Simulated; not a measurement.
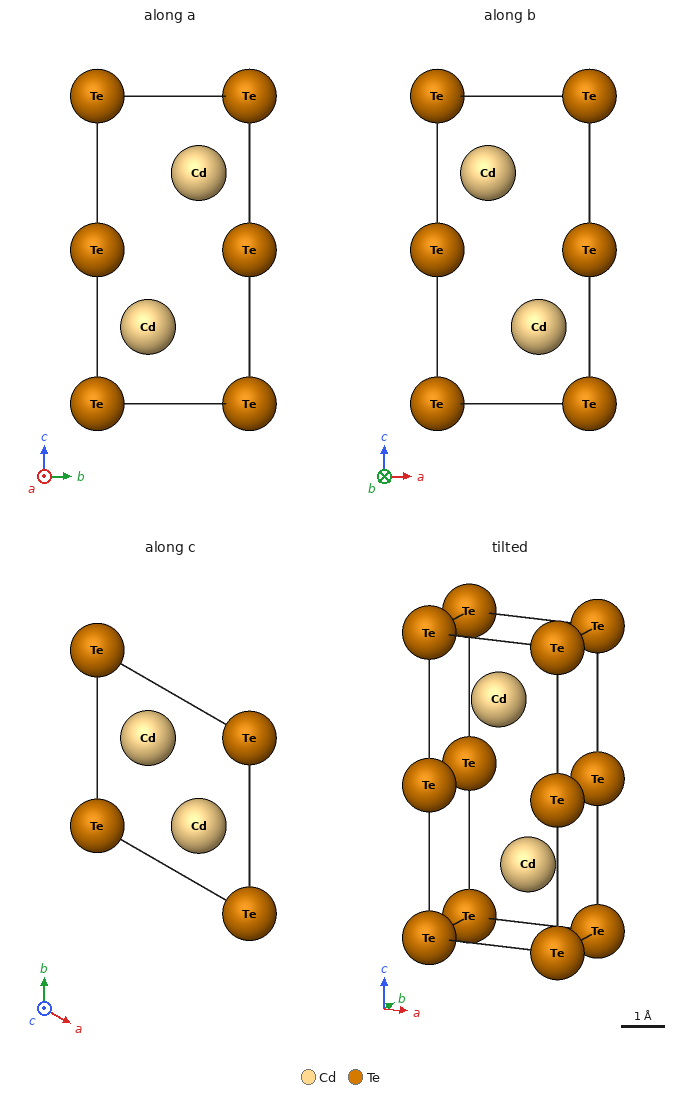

View along the a axis, along the b axis, along the c axis and slightly off an axis, drawn as a spheres-only model. The box is the conventional unit cell; atoms on or close to its faces, edges and corners are drawn wherever they repeat.

Lattice parameters: a = 4.180 Å, b = 4.180 Å, c = 7.320 Å, α = 90.00°, β = 90.00°, γ = 120.00°. Put a along x and b in the xy plane.

Q: Convert the drawing into a POSCAR file.

A:
```
Cd Te
1.0
     4.180    0.000    0.000
    -2.090    3.620    0.000
     0.000    0.000    7.320
Cd Te
2 2
Direct
  0.3333 0.6667 0.7500
  0.6667 0.3333 0.2500
  0.0000 0.0000 0.0000
  0.0000 0.0000 0.5000
```

Starting structure: a structure type filled with these elements by a generator (whether the compound takes this form wasn't checked). Relaxation method: DFT PBEsol, scalar-relativistic, plane waves, PAW.

Timing: the PBEsol cell relaxation behind this (4 atoms in its input) needed 78 s of wall time on one thread of Intel Xeon Platinum 8488C (Sapphire Rapids), with a peak memory of 0.62 GiB. The host was shared with other jobs. The program was a development build.
